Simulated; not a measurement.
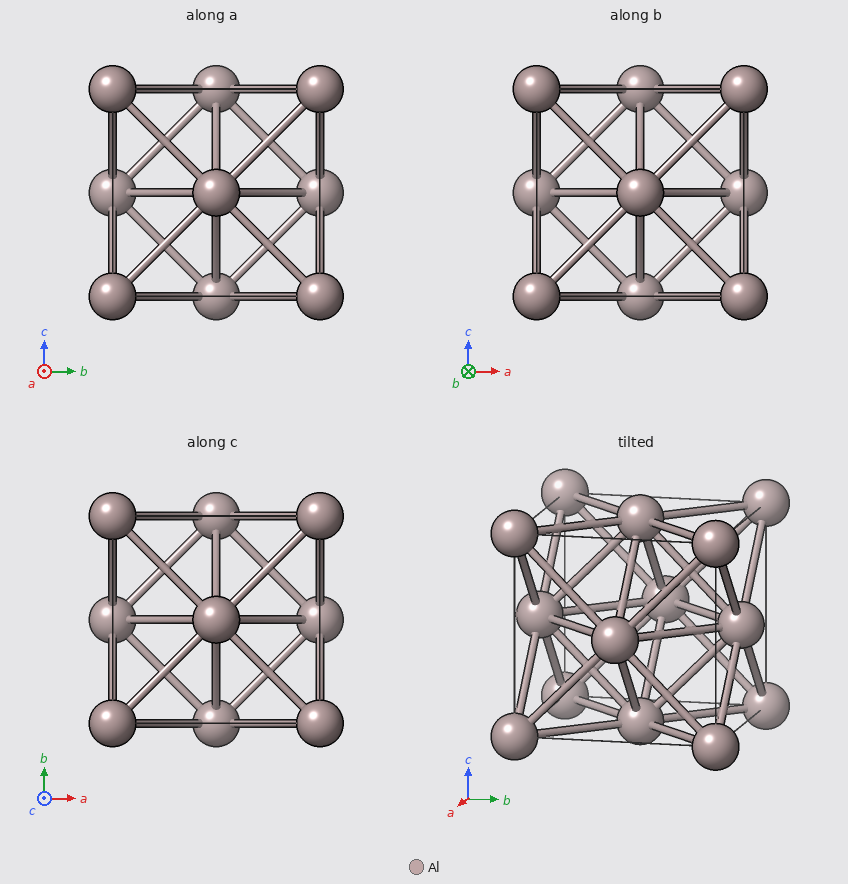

Crystal structure, ball-and-stick style, seen along the a axis, along the b axis, along the c axis and slightly off an axis. The frame is the conventional unit cell; atoms at its boundary are shown with their periodic copies.

Lattice parameters: a = 3.9158 Å, b = 3.9158 Å, c = 3.9158 Å, α = 90.000°, β = 90.000°, γ = 90.000°.

Give the structure in the form of a CIF with its space group and independent sites.

Answer.
```cif
data_structure
_symmetry_space_group_name_H-M 'F m -3 m'
_symmetry_Int_Tables_number 225
_cell_length_a 3.9158
_cell_length_b 3.9158
_cell_length_c 3.9158
_cell_angle_alpha 90.000
_cell_angle_beta 90.000
_cell_angle_gamma 90.000
_cell_volume 60.04
loop_
_atom_site_label
_atom_site_type_symbol
_atom_site_symmetry_multiplicity
_atom_site_Wyckoff_symbol
_atom_site_fract_x
_atom_site_fract_y
_atom_site_fract_z
_atom_site_occupancy
Al1 Al 4 a 0.0000 0.5000 0.5000 1
```

The starting point was a structure type filled with this element by a generator (whether the element takes this form wasn't checked). The cell was then strained or its atoms displaced on purpose. It was relaxed at fixed volume with DFT PBE, scalar-relativistic, plane waves, PAW.

At this level of theory the cell isn't at rest (compressed, at 9 GPa), so its distances can differ from those at equilibrium, the more so the softer the solid.

Timing: the PBE fixed-volume relaxation behind this took 42 s (wall time) on one thread of Arm Neoverse V1, with a peak memory of 0.64 GiB. The command was `dft run input.yaml --threads 1 --pin off --max-ram 2560MiB --backend cpu --events-out ev --progress --plain --runs-dir out`. The host was shared, so the time is rough. The program was a development build.
